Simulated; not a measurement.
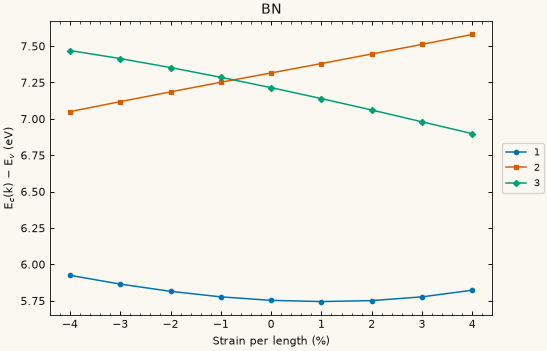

Lowest conduction level at each named k point, counted from the valence-band top at Γ. The names follow the standardised cell of this lattice; in reduced coordinates of the cell that was run, K is (0.333, 0.333, 0), L is (0.5, 0, 0.5) and M is (0.5, 0, 0). The curves are numbered.

System: wurtzite BN, space group P6_3mc, 4 atoms in the cell, relaxed with r2SCAN; unstrained, a = 2.544 Å, c = 4.208 Å (hexagonal axes). The cell is strained along z with the other two lengths held, and the atoms are relaxed again with r2SCAN. Points keep the names and reduced coordinates of the unstrained primitive cell. Computed with an electronic-structure code: r2SCAN, built-in PAW set, no spin polarisation, no spin-orbit coupling, 12×12×6 k mesh, 500 eV cutoff, fixed occupations.

**Which curve belongs to which k point: K, L and M?**

1 is K; 2 is M; 3 is L. K goes from 5.92 through a minimum of 5.74 eV near +1 % to 5.82 eV, L falls by 0.57 eV and M rises by 0.53 eV.

**Which of these conduction levels is lowest, and does that change?**

The lowest is the one at K, over the whole range, so among these points the gap stays indirect.

The PAW data sets were made with another functional. LDA, GGA and most meta-GGA functionals understate gaps. The usual form of BN is layered hexagonal. Γ is left out: the lowest level there has a kink along the series, as when two levels cross.

Run times: 9 timed runs behind this (r2SCAN single point; inputs of 4 atoms) took 2.1 to 6.6 s of wall time each (median 2.2 s), on 2 to 4 threads of AMD EPYC 7R13 (Zen 3) or Intel Xeon at 2.5 GHz (Skylake/Cascade Lake). Launch command of the longest: `dft run input.yaml --threads 4 --pin off --max-ram 4608MiB --backend cpu --events-out ev --progress --plain --runs-dir out`. The hosts were shared with other jobs. The program was a development build.
